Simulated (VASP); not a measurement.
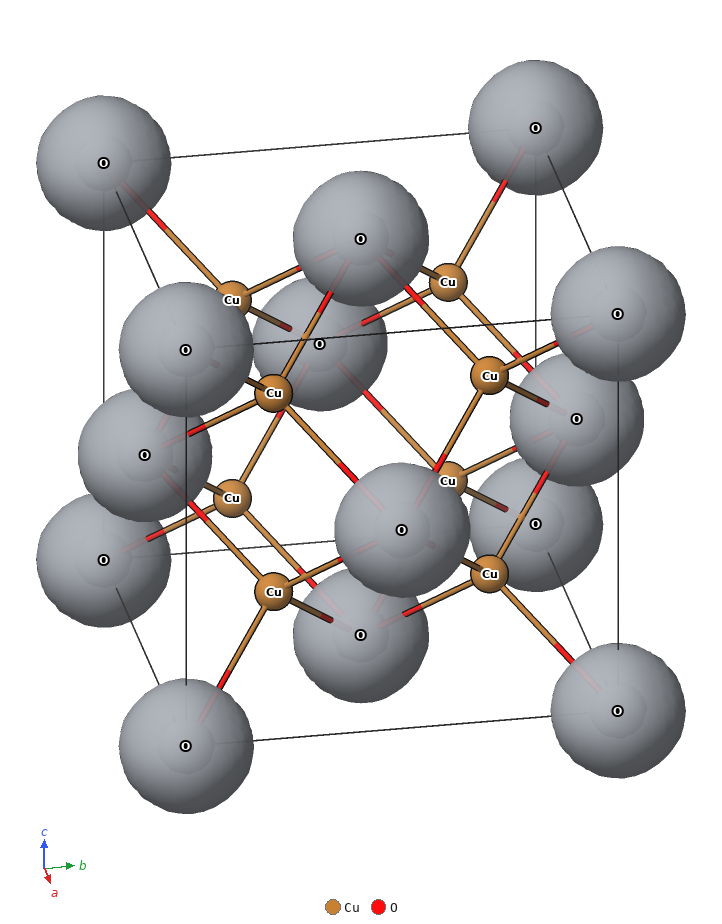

The picture shows: Cu₂O. Isosurface of the electron localisation function at 0.7 (grey), seen at an oblique angle. Only the valence region is drawn (cores and ρ < 0.01 e/Å³ removed). Sticks mark near contacts.

Space group Fm-3m; a generated structure, not necessarily the stable one.

Theory: Kohn-Sham DFT of a periodic cell, PBE, VASP PAW PBE potentials, recommended in VASP 6.6.1.

Describe the localisation domains.

The surface consists of four regions wrapped around O (the valence shell of each), counted in one cell of 12 atoms. Regions shared between cells count once.

Values along the shortest contacts:
Cu–O (2.24 Å): the ELF peaks at about 0.80 in the valence shell of O, 0.6 Å from its nucleus, and drops to about 0.10 between the two atoms: no shared electron pair shows on this line.

The PBE single point behind this (3 atoms in its input) took 91 s of wall time on one MPI rank of Intel Xeon Platinum 8488C (Sapphire Rapids). Launch command: `mpirun -np 1 vasp_std > vasp.out`. The host was shared, so the time is rough.
